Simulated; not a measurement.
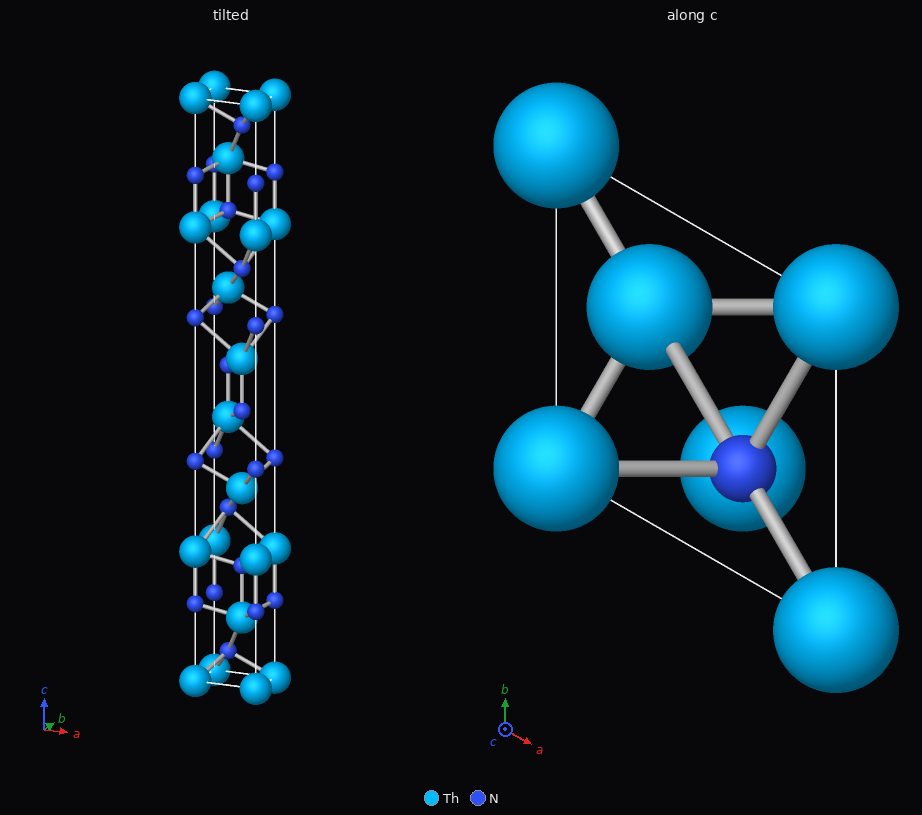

Ball-and-stick model, viewed slightly off an axis and along the c axis. Atoms at the boundary of the conventional unit cell (the box) are drawn once for each face, edge or corner they touch.

Th₃N₄, space group R-3m (No. 166), a = 3.879 Å, b = 3.879 Å, c = 27.481 Å, α = 90.00°, β = 90.00°, γ = 120.00°. Its origin is a structure type known for this compound. Earlier steps of the study may have refined or changed the cell and positions. It went into a calculation with the program.

This one geometry was computed with an electronic-structure code (DFT, plane waves, PAW) at four levels of theory: PBE with spin-orbit coupling, PBEsol, r2SCAN and LDA.

Which level gives the highest pressure at this volume, and what does that say about its equilibrium volume?

Answer. Highest: PBE with spin-orbit coupling (-0.4 GPa) and r2SCAN (-0.6 GPa), which points to the largest equilibrium volume. Lowest, with the smallest volume: LDA (-7.7 GPa). Levels within 0.5 GPa of each other can't be told apart.

How does the band gap change with the level of theory?

Answer. PBE with spin-orbit coupling: a gap of 1.40 eV on the k-mesh; LDA: a gap of 1.43 eV on the k-mesh; PBEsol: a gap of 1.43 eV on the k-mesh; r2SCAN: a gap of 1.85 eV on the k-mesh.

Collect the results in a table.

Answer.
| level | cutoff (eV) | k-mesh of the run's cell | gap (eV) | pressure (GPa) |
| --- | --- | --- | --- | --- |
| PBE with spin-orbit coupling | 420 | 8×8×8 | 1.40 | -0.4 |
| PBEsol | 420 | 8×8×8 | 1.43 | -4.9 |
| r2SCAN | 500 | 8×8×8 | 1.85 | -0.6 |
| LDA | 420 | 8×8×8 | 1.43 | -7.7 |

Gaps are taken on the k-mesh or band path of each run.

Wall times with 7 atoms in the input: LDA single point, 5.5 s; PBEsol single point, 5.6 s; r2SCAN single point, 15 s; PBE single point with spin-orbit coupling, 59 s. They ran on 4 threads of Arm Neoverse V2. Launch command: `dft run input.yaml --threads 4 --pin off --max-ram 6144MiB --backend cpu --events-out ev --progress --plain --runs-dir out`. Each time covers all that its run computed. The hosts were shared, and the program was a development build.
